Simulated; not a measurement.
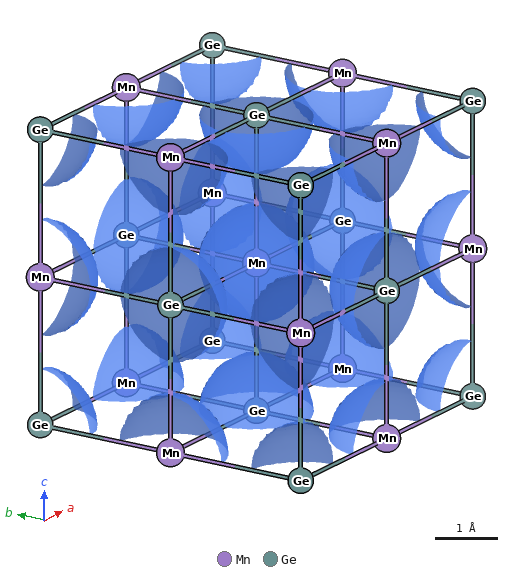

MnGe. Isosurface of the valence charge density (pseudo) at 0.5 e/Å³ (blue), seen at an oblique angle. Sticks mark near contacts.

Space group Fm-3m; a structure generated by program, which may or may not match a known phase; spin-polarised.

Theory: DFT PBE, scalar-relativistic, plane waves, PAW.

Core electrons are frozen (PAW), and the valence fields are smoothed inside the atomic spheres.

> How is the density connected at this value?

At this value the density breaks into separate islands; it holds about 80 % of the electrons treated as valence (semicore included). It bridges none of the near contacts. It is pinched off along the shortest Mn–Ge (2.53 Å) contacts. On the grid the lowest density along these lines, outside the cores, is 0.36 e/Å³ (Mn–Ge, 2.53 Å).

Time and hardware: the run behind this (2 atoms in its input, 2 SCF iterations) took 50 s on one thread of Intel Xeon at 2.7 GHz, with a peak memory of 0.5 GiB. The host was shared with other jobs. The program was a development build.
